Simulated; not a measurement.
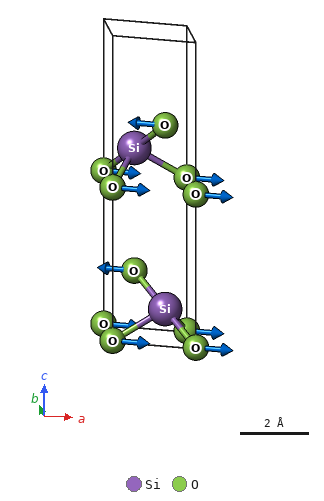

One vibrational mode of a crystal of SiO2 (a generated structure) at the zone centre. The blue arrows give the relative displacements of the atoms. Style: ball-and-stick. Shown: the cell of the calculation, from a free direction.

All numbers below come from an electronic-structure code, DFT PBE+D3(BJ), scalar-relativistic, plane waves, PAW.

The input:
```yaml
crystal:
  lattice:
    - [2.6869766154, 0.0, 0.0]
    - [-1.3434883077, 2.3269900083, 0.0]
    - [0.0, 0.0, 9.1721413995]
  atoms:
    - { symbol: Si, position: [0.6666666667, 0.3333333333, 0.104246904] }
    - { symbol: Si, position: [0.3333333333, 0.6666666667, 0.604246904] }
    - { symbol: O, position: [0.3333333333, 0.6666666667, 0.2040586646] }
    - { symbol: O, position: [0.0, 0.0, 0.0044931914] }
    - { symbol: O, position: [0.6666666667, 0.3333333333, 0.7040586646] }
    - { symbol: O, position: [0.0, 0.0, 0.5044931914] }
basis:
  ecutwfc: 420
kpoints:
  mp_grid: { grid: [12, 12, 4] }
hamiltonian:
  xc: pbe
  dispersion: d3bj
scf:
  occupations: { method: fixed }
output:
  eigenvalues: true
phonons:
  method: dfpt
  dielectric: true
  rigid_motions: translations
  eigenvectors: true
  qmesh: [3, 3, 1]
  temperatures: { t_max: 1000, t_step: 100 }
  qpath:
    path:
      - [[0.0, 0.0, 0.0], [0.5, 0.0, 0.0], [0.33333333, 0.33333333, 0.0], [0.0, 0.0, 0.0], [0.0, 0.0, 0.5], [0.5, 0.0, 0.5], [0.33333333, 0.33333333, 0.5], [0.0, 0.0, 0.5]]
      - [[0.5, 0.0, 0.5], [0.5, 0.0, 0.0]]
      - [[0.33333333, 0.33333333, 0.5], [0.33333333, 0.33333333, 0.0]]
    npoints: 8
```

Launched with:
```bash
dft run input.yaml --threads 1 --pin off --max-ram 2560MiB --backend cpu --events-out ev --progress --plain --runs-dir out
```

Frequencies are those without the non-analytic (LO–TO) term.

What mode is this, and where does it lie in the spectrum?

This is the E₁ mode (doubly degenerate; one member of the set is drawn) at 539 cm⁻¹, optical level 4 of 9, counted from below (close levels taken together), infrared- and Raman-active by symmetry. The Si atoms stay at rest; the O (2a) sublattice moves against the O (2b) sublattice, along a.

The PBE+D3(BJ) phonon run behind this needed 6.1 min of wall time on one thread of AMD EPYC 9R45 (Zen 5), with a peak memory of 1.2 GiB. The host was shared with other jobs. The program was a development build.
